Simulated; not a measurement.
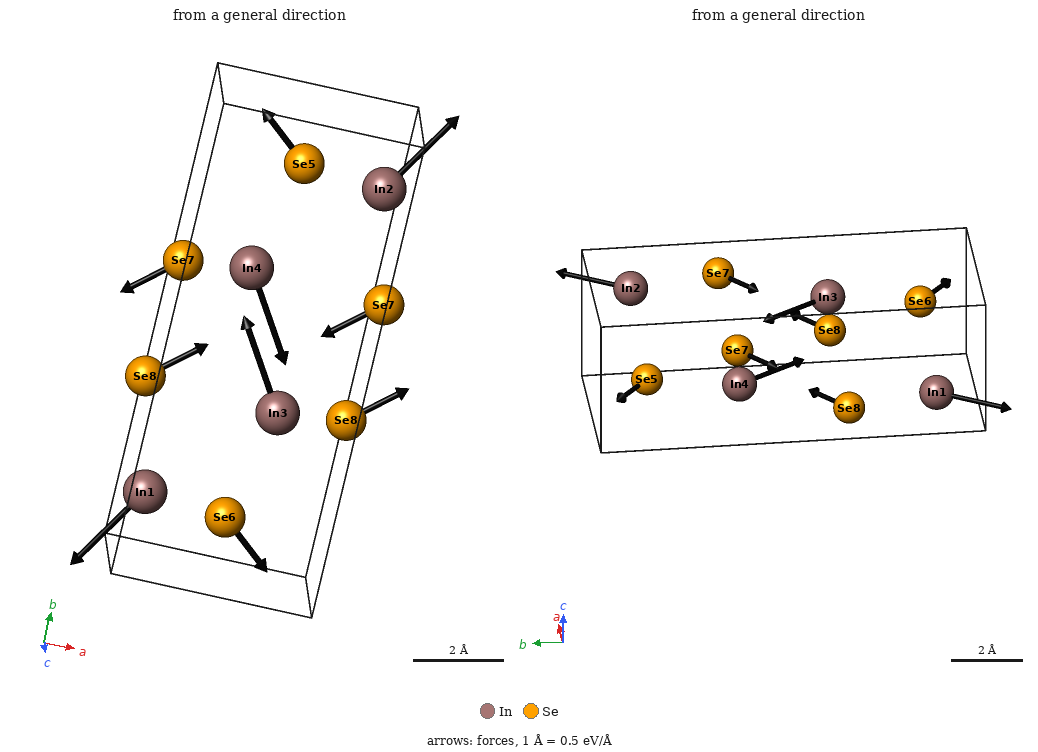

The image is a spheres-only drawing of a crystal, viewed from two general directions. The simulation cell is drawn as a box. The arrows are the computed forces on the atoms.

System: InSe. Computational set-up: DFT, PAW plane waves, PBE, plane-wave cutoff 420 eV, k-point mesh 7×3×8, Fermi-Dirac smearing of 0.041 eV, no spin polarisation.

Q: Is the structure at rest?

A: No. The atoms still feel forces of up to about 0.95 eV/Å, far above a usual threshold of 0.01 to 0.03 eV/Å.

Q: Find the atom with the largest force.

A: All In atoms, about 0.95 eV/Å.

Q: What is the average force on each element?

A: Mean magnitudes: about In 0.95 eV/Å, Se 0.58 eV/Å.

The geometry is that of a generated cell, made by putting these elements into a known structure type (the compound may or may not exist in this form), without relaxation. The program was used for an electronic-structure calculation on it.

The run behind this (8 atoms in its input) took 2 min of wall time on one thread (processor not recorded). The program was a development build.
